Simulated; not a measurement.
**Wannier-function calculation, with input and output: SnS₂**

The run: Wannier-function calculation of SnS₂ (3 atoms in the cell). Method and program: maximally localised Wannier functions of PBE bands, plane waves, PAW, no spin polarisation.

The structure was built on a prototype by a generator. The geometry comes from this level: r2scan-rvv10. It belongs to a series of runs on one base structure; here: all s p, disentangled.

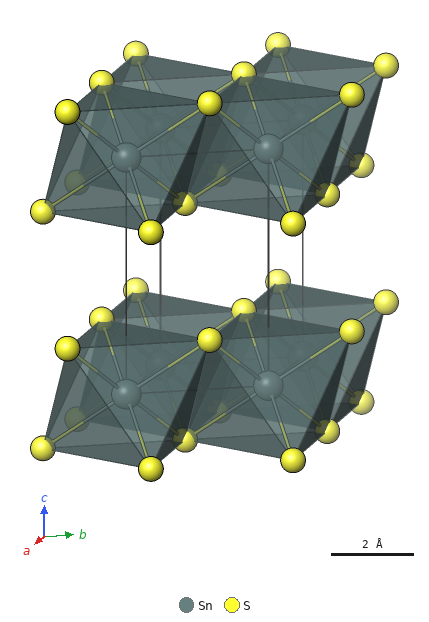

Fig. 1: The input geometry (polyhedral view of the cell of the calculation, seen slightly off an axis; polyhedra are completed across the faces of the cell). An atom can appear more than once, as a periodic image.

Input file:
```yaml
crystal:
  lattice:
    - [3.6607548072, 0.0, 0.0]
    - [-1.8303774036, 3.17030666, 0.0]
    - [0.0, 0.0, 5.9617808626]
  atoms:
    - { symbol: Sn, position: [0.0, 0.0, 0.0] }
    - { symbol: S, position: [0.3333333333, 0.6666666667, 0.2455905356] }
    - { symbol: S, position: [0.6666666667, 0.3333333333, 0.7544094644] }
kpoints:
  mp_grid: { grid: [6, 6, 4] }
  band_path:
    path:
      - [[0.0, 0.0, 0.0], [0.5, 3.73663294318e-17, 1.284548245487e-33], [0.3333333333333, 0.3333333333333, 9.522702255548e-19], [0.0, 0.0, 0.0], [-1.295485499702e-35, 1.34348744322e-35, 0.5], [0.5, 3.763939515544e-17, 0.5], [0.3333333333333, 0.3333333333333, 0.5], [-1.295485499702e-35, 1.34348744322e-35, 0.5]]
      - [[0.5, 3.763939515544e-17, 0.5], [0.5, 3.73663294318e-17, 1.284548245487e-33]]
      - [[0.3333333333333, 0.3333333333333, 0.5], [0.3333333333333, 0.3333333333333, 9.522702255548e-19]]
    npoints: 10
hamiltonian:
  xc: pbe
scf:
  occupations: { method: fixed }
  n_extra_bands: 12
output:
  forces: false
  stress: false
  eigenvalues: true
  wannier:
    kmesh: [6, 6, 4]
    projections:
      - { species: S, l: s, shell: 3 }
      - { species: S, l: p, shell: 3 }
      - { species: Sn, l: s, shell: 5 }
      - { species: Sn, l: p, shell: 5 }
    minimise: true
    write_hr: true
    conv_tol: 1.0e-08
    max_iter: 3000
    disentanglement: { window: [-19.77, 23.73], frozen_window: [-1.77, 9.23] }
```

File wannier.win:
```
! dft wannier90 interface
! projections by site (counted from 0) and shell: 1 3S, 2 3S, 1 3P, 2 3P, 0 5S, 0 5P
! states of the run's bands (counted from 1): 6-30
num_bands = 25
num_wann  = 12
num_iter  = 2000
conv_tol = 1e-8
conv_window = 5
dis_win_min = -19.77
dis_win_max = 23.73
dis_froz_min = -1.77
dis_froz_max = 9.23
dis_num_iter = 10000
guiding_centres = true
write_hr = true

begin unit_cell_cart
Ang
       3.6607548071646634                      0.0                      0.0
      -1.8303774035823317       3.1703066600306022                      0.0
                      0.0                      0.0             5.9617808626
end unit_cell_cart

begin atoms_frac
Sn                       0.0                      0.0                      0.0
S         0.3333333333333333       0.6666666666666666             0.2455905356
S         0.6666666666666666       0.3333333333333333             0.7544094644
end atoms_frac

mp_grid = 6 6 4
```

Run on 4 threads of AMD EPYC (Zen 3), 32 GiB of memory available, shared host.

Launched with:
```bash
dft run input.yaml --threads 4 --pin off --max-ram 3686MiB --backend cpu --events-out ev --progress --plain --runs-dir out
```

The program's output:
```
scf.n_extra_bands = 12 over 13 filled bands (N_el = 26.0): the run solves 25 bands
Engine: dft, x86_64-unknown-linux-gnu
Pseudopotentials: kind: paw
Pseudopotential: Sn, paw, valence charge 14, recommended cutoff 420 eV (normal), Sn.paw
Pseudopotential: S, paw, valence charge 6, recommended cutoff 420 eV (normal), S.paw
Functional definition: PBE
  parameter kappa = 0.804
  parameter beta = 0.06672455060314922
  exchange = pbe_x(kappa = kappa, mu = beta*pi^2/3)
  correlation = pbe_c(beta = beta)
Crystal: 3 atoms, lattice volume = 69.191 Å³
Basis set: ecut = 420 eV, 1327 PW (Γ)
Bands: 25, of which v1, the nominal top of the filled ones, is band 13 counted from 1 (12 counted from 0)
Symmetry: 12 space group operations
Space group: P-3m1 (ITA 164), of the structure as read, at distance tolerance 4.1e-5 Å
k-points: 24 of 144
Non-local potential: Sn, projectors of the file, l = 0: 2, l = 1: 2, l = 2: 2, l = 3: 2
Non-local potential: S, projectors of the file, l = 0: 2, l = 1: 2, l = 2: 2
PAW form: soft (Blöchl's): semilocal exchange-correlation on the pseudo side does not see the compensation charge
PAW one-centre angular grid: Sn, 590 points (default); XC on 64 Gauss nodes
PAW one-centre angular grid: S, 110 points (default); XC on 64 Gauss nodes
Initial density: superposition of atomic densities (neutral atoms: chi_scale 0, normalization atom), corrected by the library's trained network
Initial wavefunctions: pseudopotential atomic-orbital guess
Functional: x = pbe(κ = 0.804, μ = 0.2195149727645171), c = pbe(β = 0.06672455060314922)
SCF iter   1: F=—  HF=-7829.425702 eV  |F-HF|=—  |Δ(HF+E_count)|=         —  Δρ=1.12e-3  dr2=4.59e-4  ethr=1.77e-3  ⟨swp⟩=5.1  Hψ=2498  notcnv=0  defer=235
preconditioner: auto → Resta (q_TF=auto, 2.318 Å⁻¹)  ε∞=2.3  [insulator: Δε(μ)=1.499 eV  Ē_g=20.255 eV  n_scr=22 (ndim 8)  ℏωp=22.8 eV  f_vac=0.027  ε∞_Penn≈2.3]
SCF iter   2: F=—  HF=-7829.424770 eV  |F-HF|=—  |Δ(HF+E_count)|=   9.32e-4  Δρ=6.02e-4  dr2=2.09e-4  ethr=1.77e-6  ⟨swp⟩=2.1  Hψ=1157  notcnv=0  defer=237
SCF iter   3: F=—  HF=-7829.424911 eV  |F-HF|=—  |Δ(HF+E_count)|=   1.41e-4  Δρ=2.94e-4  dr2=4.05e-5  ethr=8.04e-7  ⟨swp⟩=2.0  Hψ=806  notcnv=0  defer=237
SCF iter   4: F=—  HF=-7829.424910 eV  |F-HF|=—  |Δ(HF+E_count)|=   9.65e-7  Δρ=1.25e-4  dr2=6.56e-6  ethr=1.56e-7  ⟨swp⟩=2.5  Hψ=762  notcnv=0  defer=218
SCF iter   5: F=—  HF=-7829.424908 eV  |F-HF|=—  |Δ(HF+E_count)|=   1.38e-6  Δρ=2.97e-5  dr2=7.83e-7  ethr=2.52e-8  ⟨swp⟩=2.0  Hψ=668  notcnv=0  defer=230
SCF iter   6: F=-7829.424908 eV  HF=-7829.424908 eV  |F-HF|=3.42e-8  |Δ(HF+E_count)|=   1.72e-7  Δρ=1.08e-5  dr2=5.23e-8  ethr=3.85e-10  ⟨swp⟩=8.9  Hψ=3637  notcnv=0
SCF 1 converged in 6 iterations: F = -7829.424908 eV  dr2 = 5.23e-8
  greatest PAW one-centre occupation: 0.993 electrons in one spin orbital (limit 2), on the Sn atom at site 0 (counted from 0), in its partial waves of l = 2
```

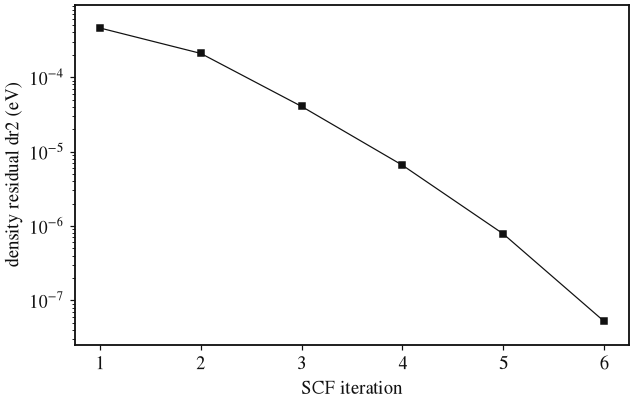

Fig. 2: Convergence of the self-consistent field: density residual dr2 against the SCF iteration. The residual falls at every step.

```
NSCF: frozen V_eff on 93 k-points
NSCF: frozen V_eff on 27 k-points
the Wannier pass solved 27 of the 144 points of its mesh, and has the states at the others by symmetry: states obtained by the crystal's operations at points that were solved too leave a residual of 2.37e-13 eV (read by the count's bands and the next), within 1.11e-5 eV
NSCF: frozen V_eff on 27 k-points
the Wannier pass solved 27 of the 144 points of its mesh, and has the states at the others by symmetry: states obtained by the crystal's operations at points that were solved too leave a residual of 2.70e-13 eV (read by the count's bands and the next), within 1.11e-5 eV
SCF converged after 6 iterations
Free energy (F): -7829.424908 eV
Harris-Foulkes:  -7829.424908 eV  (|F-HF|=3.42e-8)
Internal energy: -7829.424908 eV  (E = F + TS)
E sigma→0 (E₀):  -7829.424908 eV
Fermi energy:    6.234909 eV
--- Per-component energies (eV) ---
  E_band       = -124.988433
  E_kinetic    = 401.130963
  E_local      = -1635.042579  (includes V_loc(G=0)·N_el)
  E_nonlocal   = 27.065943
  E_hartree    = 863.010199
  E_xc         = -574.914445
  E_vxc        = -269.032777  (∫ρ·V_xc dr)
  E_paw        = -5343.372418  (= ΣΔE_a)
  E_vpaw       = -375.123106  (= ΣTr[D̂ρ^β])
  E_aug_tail   = 0.000002  (compensation charges beyond the density's cutoff)
  E_ewald      = -1567.302573
  E_smearing   = -0.000000  (= −TS)
  E_closure    = 0.000000  (closes the sum)
  Σ components = -7829.424908   (vs F -7829.424908, Δ=0.00e0)
--- Band table (eV; the first three rows and the last of 24) ---
  k-point 0: bands = ["-14.6679", "-14.6679", "-14.6265", "-14.5996", "-14.5996", "-7.4861", "-5.4632", "0.7537", "5.6090", "5.6090", "5.9041", "5.9041", "6.2349", "8.1790", "9.8938", "11.6542", "11.6542", "15.1072", "15.6972", "15.6972", "16.7284", "17.4745", "17.4745", "17.8777", "18.3763"]
  k-point 1: bands = ["-14.6679", "-14.6679", "-14.6264", "-14.5997", "-14.5997", "-7.4192", "-5.6162", "1.1669", "5.3100", "5.5681", "5.5681", "5.9657", "5.9657", "8.8221", "9.9295", "11.5403", "11.5403", "15.1978", "15.4267", "15.4267", "16.1068", "18.0129", "18.0129", "18.3110", "18.9966"]
  k-point 2: bands = ["-14.6679", "-14.6679", "-14.6263", "-14.5997", "-14.5997", "-7.3425", "-5.7739", "1.7037", "4.4692", "5.5372", "5.5372", "6.0178", "6.0178", "9.2604", "9.9594", "11.4327", "11.4327", "15.1477", "15.2148", "15.2148", "15.8685", "18.4422", "18.8436", "18.8997", "18.8997"]
  k-point 23: bands = ["-14.6910", "-14.6910", "-14.5990", "-14.5990", "-14.5758", "-5.0255", "-5.0255", "-0.8214", "2.2730", "2.2730", "2.7593", "5.9004", "5.9004", "9.2863", "11.7121", "11.7121", "13.3966", "14.8767", "15.7190", "15.8184", "15.8184", "17.9835", "17.9835", "21.9972", "21.9972"]
Wannier search: line search 1 of at most 3000: gauge-dependent spread (as the search counts it) 6.4897300 Å², largest recent change 1.8e0 Å² and fall left 7.0e-3 Å² against conv_tol 1.0e-8 Å², 0 stops escaped
```

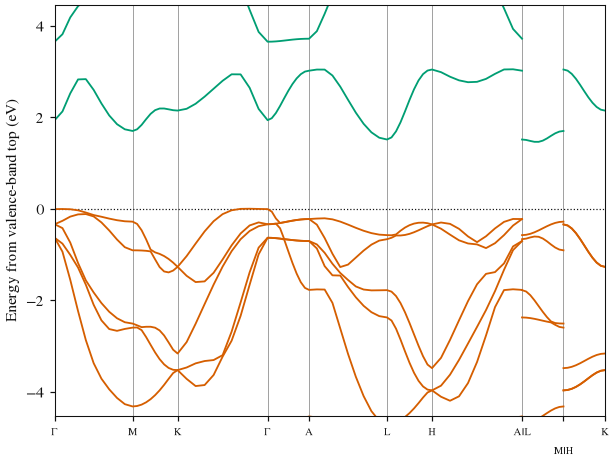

Fig. 3: Band structure along Γ–M–K–Γ–A–L–H–A|L–M|H–K, with energies from the valence-band top. There is a gap of 1.46 eV on this path, indirect, from between K and Γ to between L and M.

Key numbers:

| quantity | value |
| --- | --- |
| outcome | converged |
| space group (tolerance 0.01 Å) | P-3m1 (164) |
| electrons treated | 26 |
| free energy | −7829.4249 eV |
| total spread of the Wannier functions | 16.316 Å² |
| Fermi energy | 6.235 eV |
| gap on the k-point mesh | 1.50 eV |
| wall time | 10 s (CPU time 35 s) |
| peak memory | 0.45 GiB |
